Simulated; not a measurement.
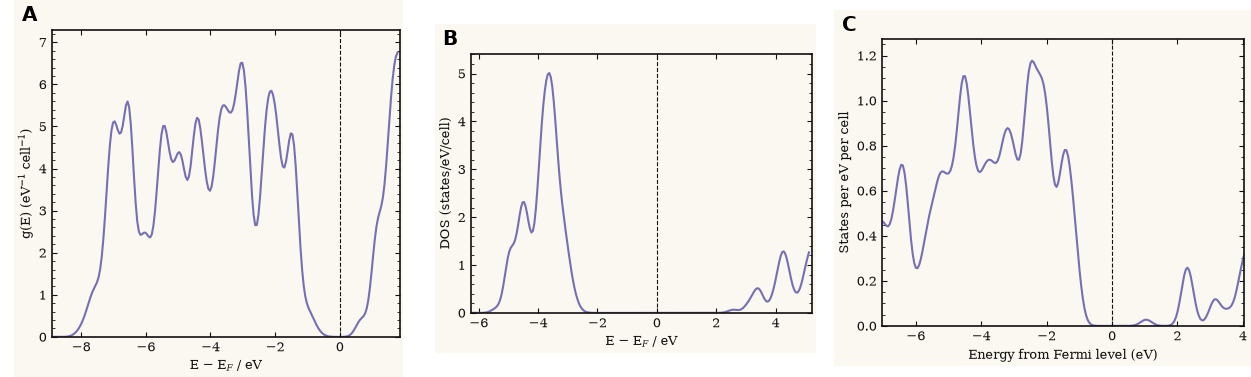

Three computed total densities of states (energies from the Fermi level, put mid-gap where there is a gap; curves built from the levels of the k mesh are broadened by Gaussians of 0.3 to 0.4 eV).

**Match each plot to its system.**
1. GaN, space group R-3m (No. 166), 2 atoms in the cell, rocksalt type, epitaxial (111) strain −2.0%; HSE06, the program
2. MoSe2, space group P6_3/mmc, 6 atoms in the cell, 2H (MoS2) bulk type, hydrostatic strain −2.0%; HSE06, the program
3. CaO, space group R-3m (No. 166), 2 atoms in the cell, rocksalt type, epitaxial (111) strain +4.0%; HSE06, the program

A is 2 (MoSe2: gap 1.3 eV, 6 atoms in the cell); B is 3 (CaO: gap 5.1 eV, 2 atoms in the cell); C is 1 (GaN: gap 2.1 eV, 2 atoms in the cell).

Timing: 3 timed runs behind this (HSE06 single point; inputs of 2 to 6 atoms) took 35 to 57 s of wall time each, on one NVIDIA H100 GPU, with 2 threads of AMD EPYC 7R13 (Zen 3). The hosts were shared with other jobs. The program was a development build.
